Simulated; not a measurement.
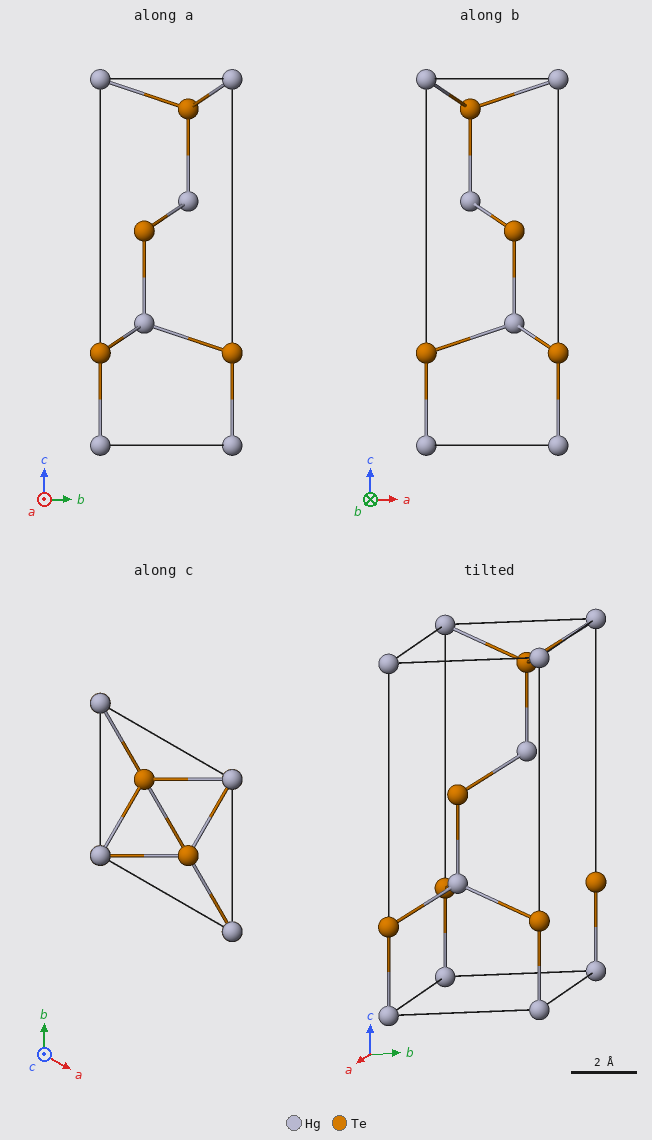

The crystal in a ball-and-stick representation, seen along the a axis, along the b axis, along the c axis and slightly off an axis. The edges of the conventional unit cell are marked.

Lattice parameters: a = 4.698 Å, b = 4.698 Å, c = 11.294 Å, α = 90.00°, β = 90.00°, γ = 120.00°. Put a along x and b in the xy plane.

Question: Convert the drawing into a POSCAR file, with free fractional coordinates to two decimals.

Answer:
```
Hg Te
1.0
     4.698    0.000    0.000
    -2.349    4.069    0.000
     0.000    0.000   11.294
Hg Te
3 3
Direct
  0.3333 0.6667 0.67
  0.00 0.00 0.00
  0.6667 0.3333 0.33
  0.3333 0.6667 0.92
  0.00 0.00 0.25
  0.6667 0.3333 0.58
```

Starting structure: a structure type filled with these elements by a generator (whether the compound takes this form wasn't checked). The cell was then strained or its atoms displaced on purpose. The program was used for an electronic-structure calculation on it.

The r2SCAN single point behind this (2 atoms in its input) took 4.5 s of wall time on 2 threads of AMD EPYC 7R13 (Zen 3), with a peak memory of 0.79 GiB. The host was shared with other jobs. The program was a development build.
